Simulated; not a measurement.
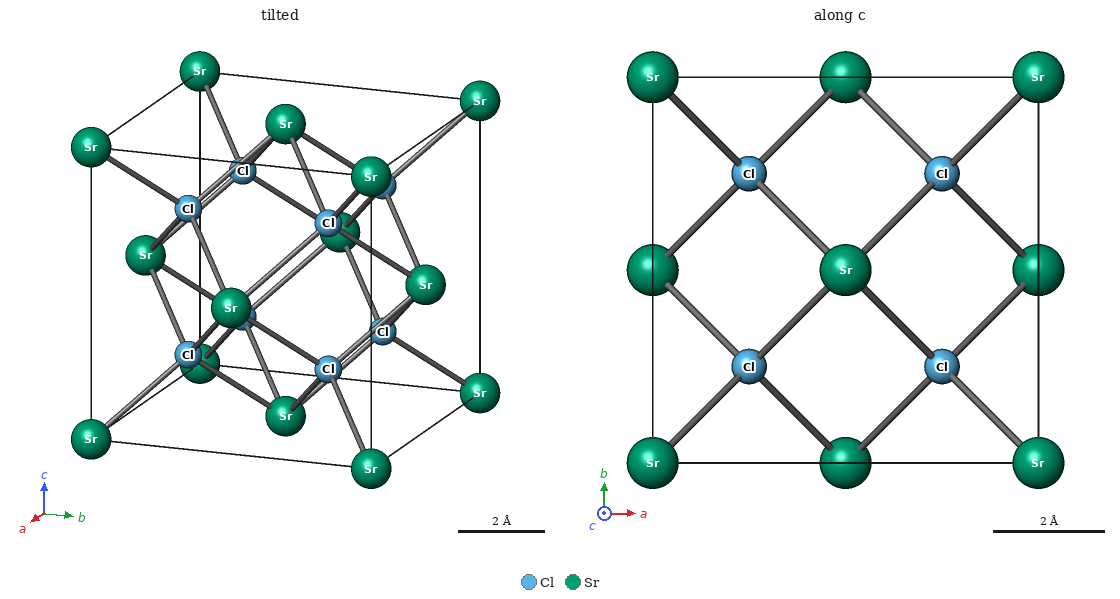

Drawn in the ball-and-stick manner and seen slightly off an axis and along the c axis. The drawn cell (a repeat of the simulation cell) is outlined; an atom on or near a face, edge or corner is repeated at each equivalent position.

SrCl$_{2}$, a = 6.995 Å, b = 6.995 Å, c = 7.065 Å, α = 90.00°, β = 90.00°, γ = 90.00°. Strictly the space group is I4/mmm (No. 139, within 0.01 Å). It is a distorted form of a face-centred cubic structure, space group Fm-3m (No. 225) within 0.25 Å: fluorite (CaF₂ type). Its origin is a structure type filled with these elements by a generator (whether the compound takes this form wasn't checked). The cell was then strained or its atoms displaced on purpose. It went into a calculation with the program.

This one geometry was computed with an electronic-structure code (DFT, plane waves, PAW) at three levels of theory: PBE, r2SCAN and HSE06. It was relaxed with r2SCAN and then strained.

> How does the band gap change with the level of theory?

PBE: a gap of 5.25 eV, indirect; r2SCAN: a gap of 5.87 eV, indirect; HSE06: a gap of 6.53 eV, indirect.

> Collect the results in a table.

| level | cutoff (eV) | k-mesh of the run's cell | gap (eV) | pressure (GPa) |
| --- | --- | --- | --- | --- |
| PBE | 420 | 6×6×6 | 5.25 | 0.3 |
| r2SCAN | 500 | 6×6×6 | 5.87 | -0.4 |
| HSE06 | 420 | 4×4×4 | 6.53 | -0.2 |

Gaps are taken on the k-mesh, the band path or extra points of each run.

Wall times with 3 atoms in the input: PBE single point, 0.85 s; r2SCAN single point, 2.1 s; HSE06 single point, 17 s. They ran on 4 threads of Arm Neoverse V2. Launch command: `dft run input.yaml --threads 4 --pin off --max-ram 4608MiB --backend cpu --events-out ev --progress --plain --runs-dir out`. The times give a sense of scale, and aren't a controlled comparison. The hosts were shared, so the times are rough. The program was a development build.
